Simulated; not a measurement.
The coordinates of a crystal:

```cif
data_structure
_symmetry_space_group_name_H-M 'P m -3 n'
_symmetry_Int_Tables_number 223
_cell_length_a 4.9890
_cell_length_b 4.9890
_cell_length_c 4.9890
_cell_angle_alpha 90.000
_cell_angle_beta 90.000
_cell_angle_gamma 90.000
_cell_volume 124.17
loop_
_atom_site_label
_atom_site_type_symbol
_atom_site_symmetry_multiplicity
_atom_site_Wyckoff_symbol
_atom_site_fract_x
_atom_site_fract_y
_atom_site_fract_z
_atom_site_occupancy
Si1 Si 2 a 0.00000 0.00000 0.00000 1
Mo1 Mo 6 c 0.25000 0.00000 0.50000 1
```

Give a crystallographic description of this input.

The formula is SiMo₃. Its lattice is primitive cubic, its space group Pm-3n (No. 223). The prototype is Cr₃Si (A15) type. The cell comprises 2 formula units: 2 Si, 6 Mo. Around each Si lie twelve Mo at 2.79 Å. About every Mo there are four Si and two Mo (2.79 Å to Si, 2.49 Å to Mo). Not all metal-metal contacts are counted. The bonds build a three-dimensional framework.

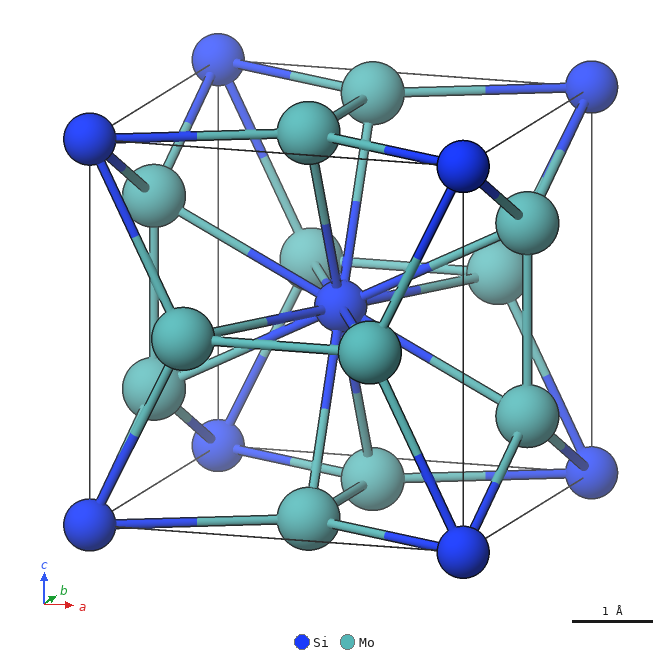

A ball-and-stick rendering, viewed slightly off an axis. The wireframe shows the conventional unit cell.

Provenance: a structure as deposited in the Crystallography Open Database. The cell was then strained or its atoms displaced on purpose. The atoms were relaxed in a fixed cell with DFT, PBE, plane-wave PAW, scalar-relativistic, frozen cores.

At this level of theory the cell isn't at rest (stretched, at -11 GPa), so its distances can differ from those at equilibrium, the more so the softer the solid.

The run behind this (8 atoms in its input) took 60 s on one thread of Intel Xeon at 2.5 GHz (Skylake/Cascade Lake), with a peak memory of 0.63 GiB. Command: `dft run input.yaml --threads 1 --pin off --max-ram 3072MiB --backend cpu --events-out ev --progress --plain --runs-dir out`. The host was shared, so the time is rough. The program was a development build.
